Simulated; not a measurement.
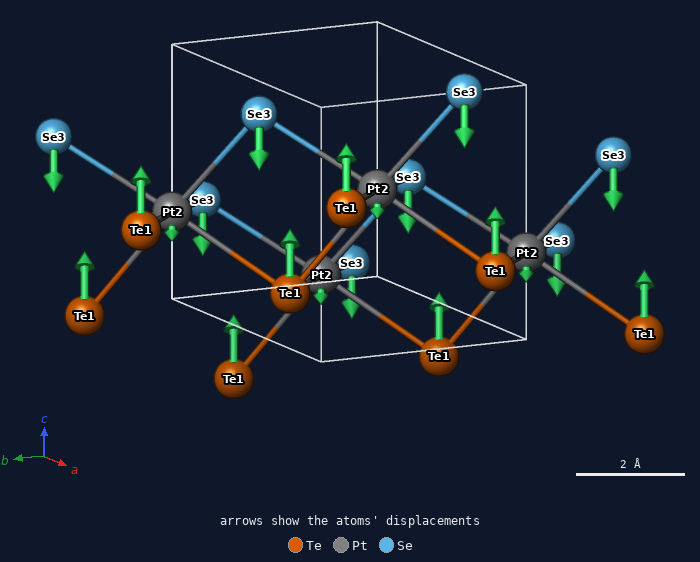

Lattice vibrations of a crystal of TePtSe (a generated structure), at the zone centre. The optical levels lie at 122 (×2), 160, 176 (×2), 182 cm⁻¹. One mode is drawn. The green arrows are the displacements of the atoms (eigenvector over the root of the mass), of arbitrary overall length and sign. A ball-and-stick model of the cell of the calculation, seen from a free direction.

Theory: DFT PBE, scalar-relativistic, plane waves, PAW. Settings: plane-wave cutoff 420 eV; k-point mesh 12 × 12 × 10; occupations fermi dirac; smearing width 0.15 eV; no spin polarisation.

The frequencies depend somewhat on the k-mesh and the smearing.

Q: To which level does it belong?

A: The level at 160 cm⁻¹. This is the A₁ mode, optical level 2 of 4, counted from below, infrared- and Raman-active by symmetry. The Te sublattice moves against the Se and Pt sublattices, along c; the kinetic energy is shared as Te 63 %, Se 28 %, Pt 9 %. In this calculation the crystal has no gap, so free carriers would screen its infrared response.

Cost: the PBE phonon run behind this took 17 min of wall time on one thread of Intel Xeon 6975P-C (Granite Rapids), with a peak memory of 1.9 GiB. The command was `dft run input.yaml --threads 1 --pin off --max-ram 2560MiB --backend cpu --events-out ev --progress --plain --runs-dir out`. The host was shared with other jobs. The program was a development build.
